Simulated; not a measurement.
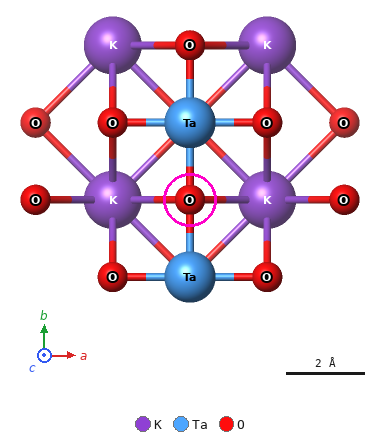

Perfect KTaO₃. Style: ball-and-stick. Shown: the atoms within 4.6 Å of one point, in a slice 4.2 Å thick across the line of sight, along the c axis.

These are results of an electronic-structure code, DFT, PBEsol, PAW, plane waves, not measurements. Settings: plane-wave cutoff 420 eV; k-point mesh 1 × 1 × 1; mesh shifted by (0.25, 0.25, 0.25); no spin polarisation. Fermi-Dirac smearing of 0.01 eV. A uniform background neutralises the charged cell. The axes drawn are those of the host's conventional cell.

An extra oxygen atom is put between the host's atoms (an interstitial) at the ringed place, in charge state −2. The supercell has 40 sites, and the atoms are relaxed at the host's cell.

Predict the relaxed surroundings of the defect.

The O atom starts at a place that has, in the undisturbed host, about 4 O at 1.99 to 2.00 Å, 2 K at 1.99 Å around it and ends with 2 Ta at 1.95 to 2.10 Å, 2 O at 2.17 to 2.34 Å. Of the host's atoms, an oxygen atom moves furthest from its site, by 1.08 Å. The O atom itself moves about 0.90 Å from where it was put, the exact value depending on how a shift of the host is counted.

The relaxed defect, seen from the same direction:

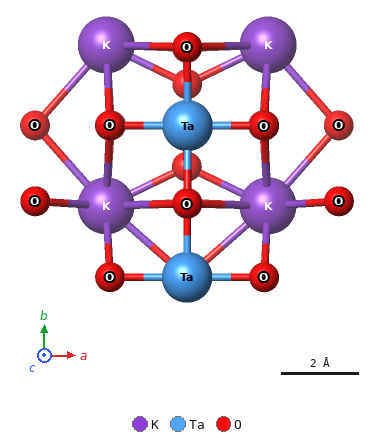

Limits of the set-up: the periodic images lie only 8.0 Å apart, so the values are limited by the cell's size; the cell is charged, on a uniform background, and energies carry no finite-size correction.

The PBEsol relaxation behind this (41 atoms in its input) took 50 s (wall time) on 7 threads of Arm Neoverse V2. Launch command: `dft run in.yaml --threads 7 --pin off --max-ram 13300MiB --runs-dir r --events-out ev --progress --plain`. The machine was shared, and the program was a development build.
